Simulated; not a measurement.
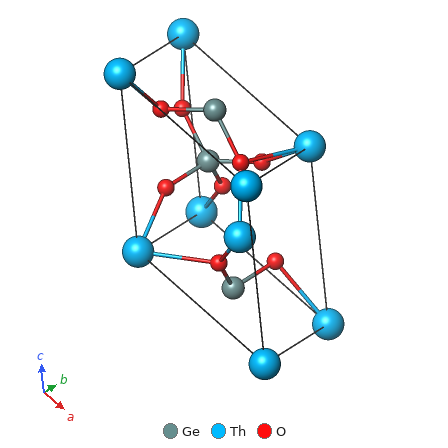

System: ThGeO₄, space group I4_1/amd (No. 141) (cell built by us, not taken from a database). The picture shows the cell.

Input file:
```
crystal:
  lattice:
    - [-3.6538801981, 3.6538801981, 3.2986448345]
    - [3.6538801981, -3.6538801981, 3.2986448345]
    - [3.6538801981, 3.6538801981, -3.2986448345]
  atoms:
    - { symbol: Ge, position: [0.5, 0.5, 0.0] }
    - { symbol: Ge, position: [0.25, 0.75, 0.5] }
    - { symbol: Th, position: [0.75, 0.25, 0.5] }
    - { symbol: Th, position: [0.0, 0.0, 0.0] }
    - { symbol: O, position: [0.1388016412, 0.3208751561, 0.8179264851] }
    - { symbol: O, position: [0.6111983588, 0.9291248439, 0.6820735149] }
    - { symbol: O, position: [0.247051329, 0.9291248439, 0.3179264851] }
    - { symbol: O, position: [0.502948671, 0.3208751561, 0.1820735149] }
    - { symbol: O, position: [0.6791248439, 0.8611983588, 0.1820735149] }
    - { symbol: O, position: [0.0708751561, 0.752948671, 0.6820735149] }
    - { symbol: O, position: [0.0708751561, 0.3888016412, 0.3179264851] }
    - { symbol: O, position: [0.6791248439, 0.497051329, 0.8179264851] }
basis:
  ecutwfc: 420
  ecutrho_ratio: 4
kpoints:
  mp_grid: { grid: [4, 4, 4] }
hamiltonian:
  xc: pbe
scf:
  occupations: { method: gaussian, width: 0.05 }
output:
  forces: true
  stress: true
  eigenvalues: true
elastic:
  mode: relaxed_ion
  stencil: two_point
```

Calculation: plane-wave density functional theory, PAW datasets, Gaussian smearing 0.05 eV: elastic constants from the stress of strained cells with relaxed atoms, Voigt order in the Cartesian frame of the cell vectors, engineering shear strains. Level: PBE, no spin polarisation.

| setting | value |
| --- | --- |
| PAW set | soft_2 |
| wave cutoff | 420 eV |
| k mesh | 4×4×4 |

Describe the result: the stiffness matrix in Voigt order.

All six eigenvalues of the matrix are positive (the least is 18.5 GPa), so the crystal is mechanically stable. Over all directions E runs from 64 to 243 GPa, a ratio of 3.8, a strong anisotropy. E is 225 GPa along x, 225 GPa along y and 243 GPa along z, and 91 GPa along the body diagonal x + y + z. The Hill averages are K = 153 GPa and G = 53 GPa, Poisson's ratio 0.34; K/G = 2.87.

Stiffness matrix C (GPa), Voigt order:
|  | xx | yy | zz | yz | xz | xy |
| --- | --- | --- | --- | --- | --- | --- |
| xx | 263.9 | 55.0 | 110.3 | 0.0 | 0.0 | 0.0 |
| yy | 55.0 | 263.9 | 110.3 | 0.0 | 0.0 | 0.0 |
| zz | 110.1 | 110.1 | 319.6 | 0.0 | 0.0 | 0.0 |
| yz | 0.0 | 0.0 | 0.0 | 51.9 | 0.0 | 0.0 |
| xz | 0.0 | 0.0 | 0.0 | 0.0 | 51.9 | 0.0 |
| xy | 0.0 | 0.0 | 0.0 | 0.0 | 0.0 | 18.5 |

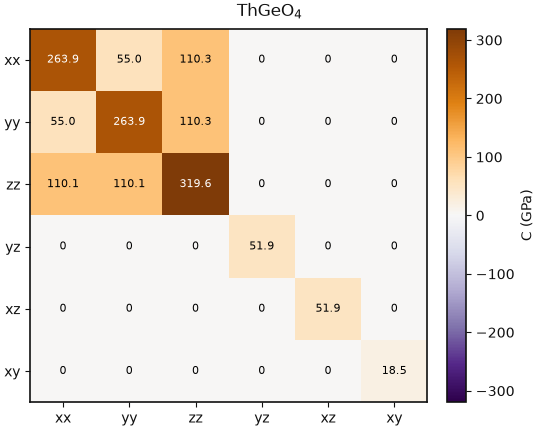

Time and hardware: a run of the PBE elastic-constant calculation behind this (12 atoms in its input) took 5.4 min (wall time) on 8 threads (processor not recorded). The program was a development build.
